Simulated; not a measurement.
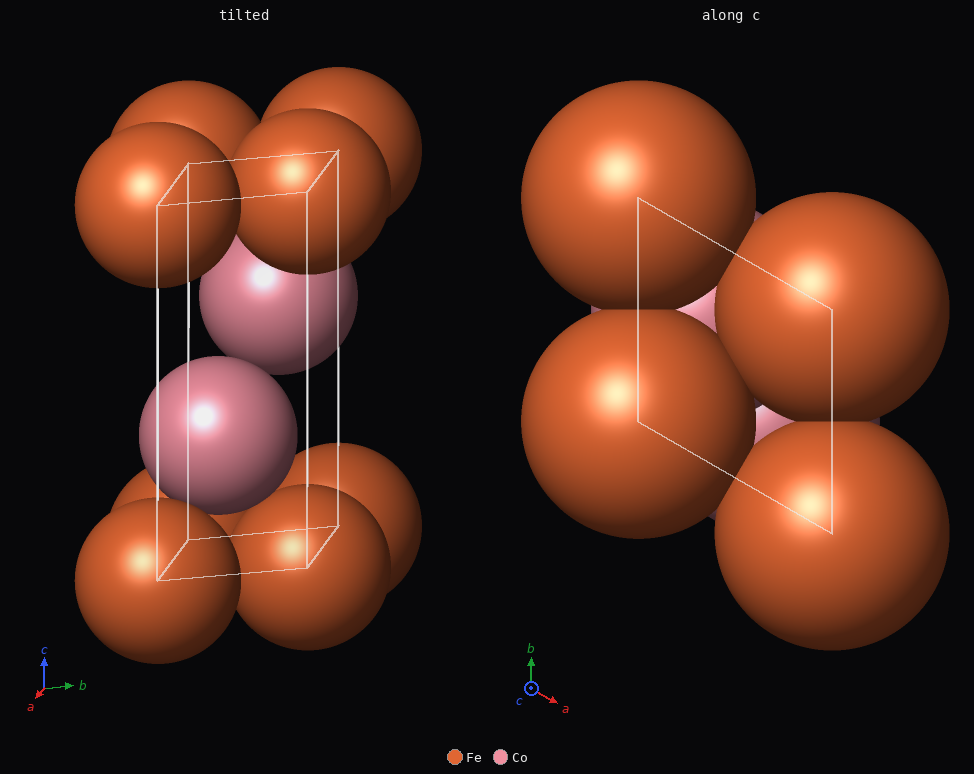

View slightly off an axis and along the c axis, drawn as a space-filling model. The frame is the conventional unit cell; atoms at its boundary are shown with their periodic copies. Cell: a = 2.51 Å, b = 2.51 Å, c = 6.18 Å, α = 90.00°, β = 90.00°, γ = 120.00°.

The cell started as a structure type filled with these elements by a generator (whether the compound takes this form wasn't checked). Earlier steps of the study may have refined or changed the cell and positions. An electronic-structure calculation with the program was run on it.

> Give a description of the structure.

It has the composition FeCo2. The structure has P-3m1 (No. 164) symmetry and a primitive hexagonal lattice. Content of the cell: 1 Fe, 2 Co (Z = 1). The coordination shell of Fe holds six Fe and six Co in a cuboctahedral arrangement (about 2.5 Å to Fe, 2.5 Å to Co). Each Co has nine Co and three Fe in a cuboctahedral arrangement (about 2.5 Å to Co, 2.5 Å to Fe).

Theory: DFT PBE, scalar-relativistic, plane waves, PAW. Numerical settings: a kinetic-energy cutoff of 420 eV, a 24×24×8 sampling of the Brillouin zone, Gaussian smearing of 0.1 eV, collinear spins.

> Which atoms carry magnetic moments in this run, and how do they order?

The state reached is ferromagnetic. Sizes: Fe 2.5 μB and Co 1.8 μB; net moment 5.8 μB in the run's cell of 3 atoms.

> Is the electronic structure metallic or gapped?

No gap: in this calculation bands cross the Fermi level.

> What net charge does each kind of atom have (Bader)?

Fe +0.09 e; Co -0.05 e.

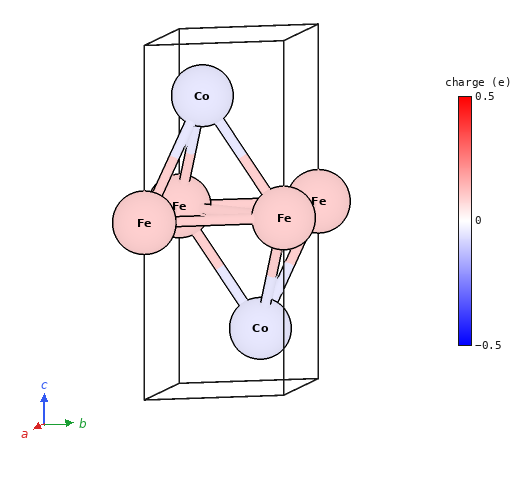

The atoms coloured by those charges. The run's cell of 3 atoms is drawn, so axes and origin can differ from the first picture.

> Is this the optimised geometry for these settings?

Yes. All forces vanish to within 0.01 eV/Å. The pressure is 0.0 GPa, close to zero.

Cost: the run behind this (3 atoms in its input, 2 SCF iterations) needed 66 s (wall time) on one thread of Intel Xeon 6975P-C (Granite Rapids), with a peak memory of 0.97 GiB. The command was `dft run input.yaml --threads 1 --pin off --max-ram 2560MiB --backend cpu --events-out ev --progress --plain --runs-dir out`. The host was shared, and the program was a development build.
